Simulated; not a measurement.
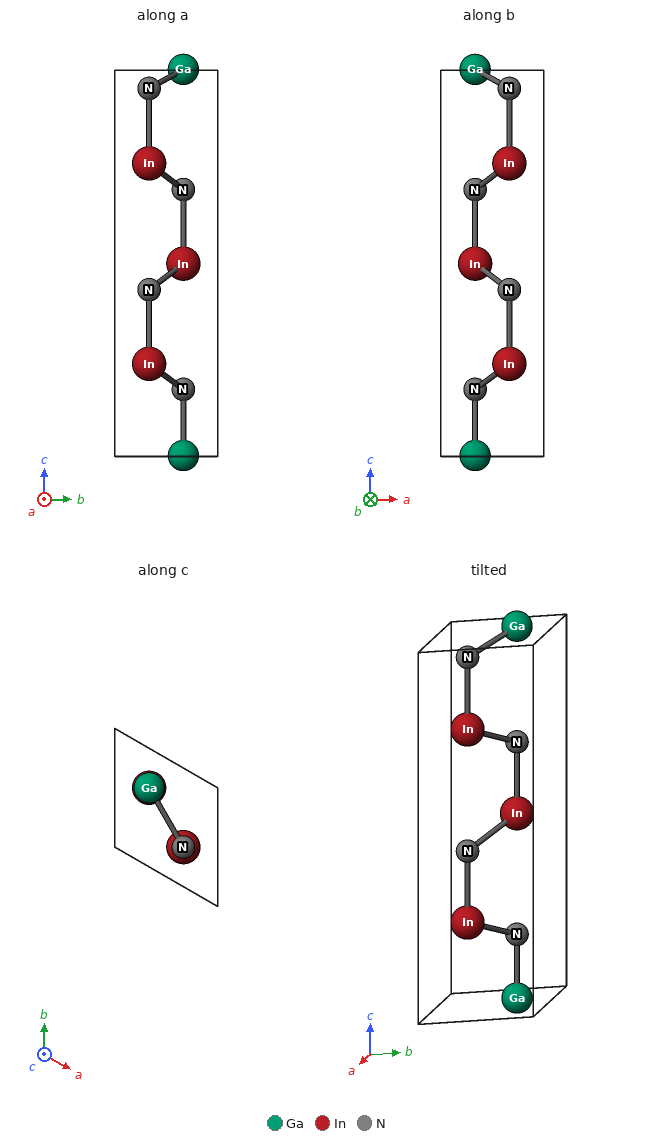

This ball-and-stick model is shown along the a axis, along the b axis, along the c axis and slightly off an axis. The frame is the conventional unit cell; atoms at its boundary are shown with their periodic copies.

Lattice parameters: a = 3.4551 Å, b = 3.4551 Å, c = 11.2484 Å, α = 90.000°, β = 90.000°, γ = 120.000°.

Set out the cell and atoms as a CIF with its space group and independent sites, with free fractional coordinates to two decimals.

```cif
data_structure
_symmetry_space_group_name_H-M 'P 3 m 1'
_symmetry_Int_Tables_number 156
_cell_length_a 3.4551
_cell_length_b 3.4551
_cell_length_c 11.2484
_cell_angle_alpha 90.000
_cell_angle_beta 90.000
_cell_angle_gamma 120.000
_cell_volume 116.29
loop_
_atom_site_label
_atom_site_type_symbol
_atom_site_symmetry_multiplicity
_atom_site_Wyckoff_symbol
_atom_site_fract_x
_atom_site_fract_y
_atom_site_fract_z
_atom_site_occupancy
Ga1 Ga 1 b 0.3333 0.6667 0.00 1
In1 In 1 b 0.3333 0.6667 0.50 1
In2 In 1 c 0.6667 0.3333 0.24 1
In3 In 1 c 0.6667 0.3333 0.76 1
N1 N 1 b 0.3333 0.6667 0.17 1
N2 N 1 b 0.3333 0.6667 0.69 1
N3 N 1 c 0.6667 0.3333 0.43 1
N4 N 1 c 0.6667 0.3333 0.95 1
```

It goes back to a structure type filled with these elements by a generator (whether the compound takes this form wasn't checked). Earlier steps of the study, as a rule a relaxation of our own, may have changed the cell and positions, so they can lie some per cent off the listed ones. A calculation with the program used it as input.

At this level of theory the run's own cell isn't at rest (compressed, at 4 GPa), so its distances can differ from those at equilibrium, the more so the softer the solid.

The PBE band structure behind this (8 atoms in its input) took 9.1 s (wall time) on 4 threads of Intel Xeon Platinum 8175M (Skylake/Cascade Lake), with a peak memory of 0.64 GiB. Launch command: `dft run input.yaml --threads 4 --pin off --max-ram 6451MiB --backend cpu --events-out ev --progress --plain --runs-dir out`. The host was shared with other jobs. The program was a development build.
